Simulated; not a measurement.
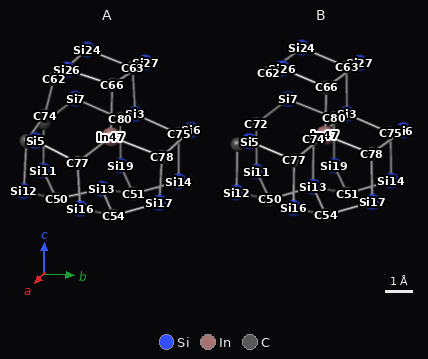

Two geometries of a defect cell of composition Si46InC48 (cell charge +1), drawn at one scale. One is the start of a relaxation, the other its converged end. The picture is a ball-and-stick view of the atoms within 4.2 Å of the atom that moves most (axes of the cell of the calculation (origin shifted)), seen slightly off an axis.

These are results of DFT, PBEsol, PAW, plane waves, not measurements. (plane-wave cutoff 420 eV; k-point mesh 1 × 1 × 1; mesh shifted by (0.25, 0.25, 0.25); collinear spin; atoms relaxed in a fixed cell; force threshold 0.03 eV/Å; at most 80 steps)

Which of the two is the end point?

Structure A is the relaxed one. The energy falls by 10.292 eV per cell of the calculation in 25 geometry steps. Largest force component: 5.8 eV/Å at the start, 0.019 eV/Å at the end. The atom that moves furthest is a C atom (2.30 Å along [0 −3 1]). Largest moves by element: C 2.30 Å, In 0.33 Å, Si 0.14 Å. The cell doesn't change. Among the contacts that change: C–Si 1.900 → 3.573 Å, C–Si 1.910 → 3.562 Å, C–C 3.083 → 1.530 Å, C–C 3.055 → 1.530 Å. New near contacts form, among them: C–C (3.04 → 1.53 Å), C–C (3.05 → 1.53 Å), C–C (3.08 → 1.53 Å). Near contacts open, among them: C–In (1.86 → 3.18 Å), C–Si (1.90 → 3.57 Å), C–Si (1.91 → 3.56 Å). Bond angles that change, for instance: C–In–C 109.1° → 99.1°, C–In–C 108.0° → 100.2°, C–In–C 106.4° → 100.7°. The program noted that the starting moments weren't kept.

Limits of the set-up: the cell is charged, on a uniform background, and energies carry no finite-size correction.

Run time: the run behind this (95 atoms in its input, 3 SCF iterations) took 27 s on one NVIDIA GB200 GPU, with 8 threads of Arm Neoverse V2. The command was `dft run in.yaml --threads 8 --pin off --max-ram 118750MiB --runs-dir r --events-out ev --progress --plain --backend cuda --devices 0, --max-vram 170GiB`. The host was shared, and the program was a development build.
